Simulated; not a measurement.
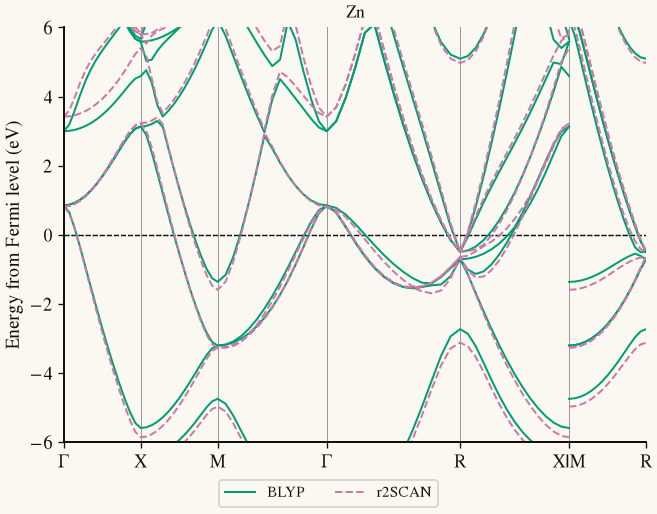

Band structures of Zn, space group Pm-3m, 3 atoms in the cell (cubic a = 3.771 Å), by two methods on the same cell. Each is counted from its own Fermi level.

Question: How do the methods compare?

Answer: Both give a metal. Levels within 1 eV of the Fermi level in either run differ by 0.08 eV on average and by 0.24 eV at most (between R and X). Filled levels 1 to 5 eV under it lie 0.13 eV deeper on average in r2SCAN than in BLYP.

Settings. BLYP: built-in PAW, no spin polarisation, no spin-orbit coupling, 7×7×7 k mesh, 420 eV cutoff, Fermi-Dirac smearing of 0.05 eV. r2SCAN: built-in PAW, no spin polarisation, no spin-orbit coupling, 7×7×7 k mesh, 500 eV cutoff, Fermi-Dirac smearing of 0.05 eV.

Bands are joined in order of energy. The cell is at 4 GPa in BLYP and −4 GPa in r2SCAN. The PAW data sets were made with another functional. The cell was built by a generator and needn't be a form met in nature.

Wall times with 3 atoms in the input: BLYP band structure, 2.8 s; r2SCAN band structure, 5.4 s. They ran on 2 threads of Arm Neoverse V1. Each time covers all that its run computed. The hosts were shared, and the program was a development build.
